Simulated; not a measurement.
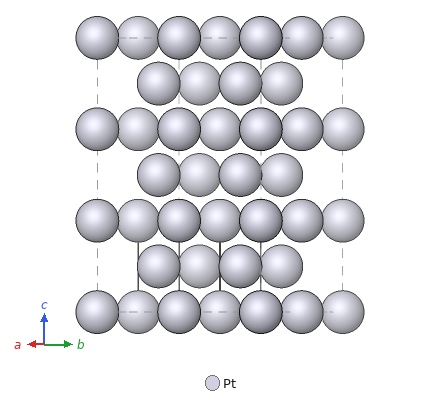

The structure, seen along [210]; the drawing may span several cells.

Given this structure, coordinates from a relaxation with DFT, PBE, plane waves (420 eV) with PAW, scalar-relativistic; the starting structure was generated, so it need not be a known form of this composition, written in its standard cell:

```
Pt
1.0
     3.16497    0.00000    0.00000
     0.00000    3.16497    0.00000
     0.00000    0.00000    3.16497
Pt
2
Direct
  0.00000 0.00000 0.00000
  0.50000 0.50000 0.50000
```

### What does the kinematic electron diffraction pattern along [210] look like at 100 kV (B = 0.5 Å²)?

The spots form a centred rectangular net whose two shortest vectors correspond to d = 1.58 Å and 1.29 Å, 65.9° apart. They are 0 0 2 and 1 -2 1. The pattern has symmetry 2mm. The lattice centring (I) removes all reflections that break h + k + l = 2n.

Strongest reflections with d > 0.80 Å, one of each family (|F|² from tabulated Gaussian fits of the electron scattering factors, times a small damping for the curvature of the Ewald sphere):

```
   hkl  d (Å)  I (strongest = 100)
 0 0 2  1.582                  100
1 -2 1  1.292                   64
1 -2 3  0.846                   19
```

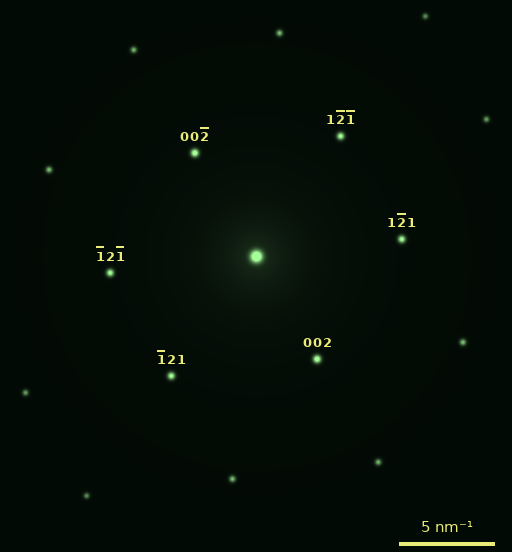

Calculated pattern, seen from the source side with [210] pointing towards the source.

The PBE relaxation behind this took 15 s (wall time) on one thread of Intel Xeon Platinum 8259CL (Skylake/Cascade Lake). Command: `dft run input.yaml --threads 1 --pin off --max-ram 3584MiB --backend cpu --events-out ev --progress --plain --runs-dir out`. The host was shared, so the time is rough. The program was a development build.
